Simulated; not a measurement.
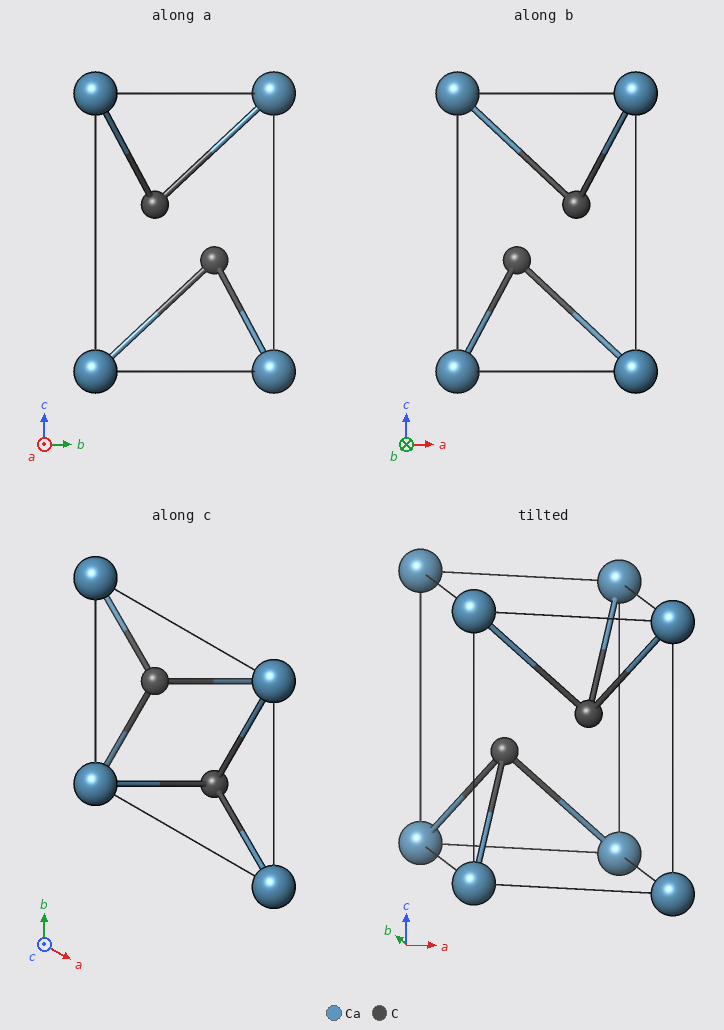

The figure gives a ball-and-stick picture of the atoms, viewed along the a axis, along the b axis, along the c axis and slightly off an axis. The lines enclose the conventional unit cell; boundary atoms appear with their images.

Lattice parameters: a = 3.476 Å, b = 3.476 Å, c = 4.695 Å, α = 90.00°, β = 90.00°, γ = 120.00°.

Write down what is shown as a table of Wyckoff sites, with free fractional coordinates to two decimals.

Space group P-3m1 (No. 164).
```
atom  site       x       y     z
  Ca    1a    0.00    0.00  0.00
   C    2d  0.3333  0.6667  0.40
```

Shown is a generated cell, made by putting these elements into a known structure type (the compound may or may not exist in this form), as it stood before any relaxation. It went into a calculation with the program.

At this level of theory the cell isn't at rest (stretched, at -24 GPa and force components up to 1.9 eV/Å), so its distances can differ from those at equilibrium, the more so the softer the solid.

The run behind this (3 atoms in its input) took 20 s of wall time on one thread (processor not recorded). The program was a development build.
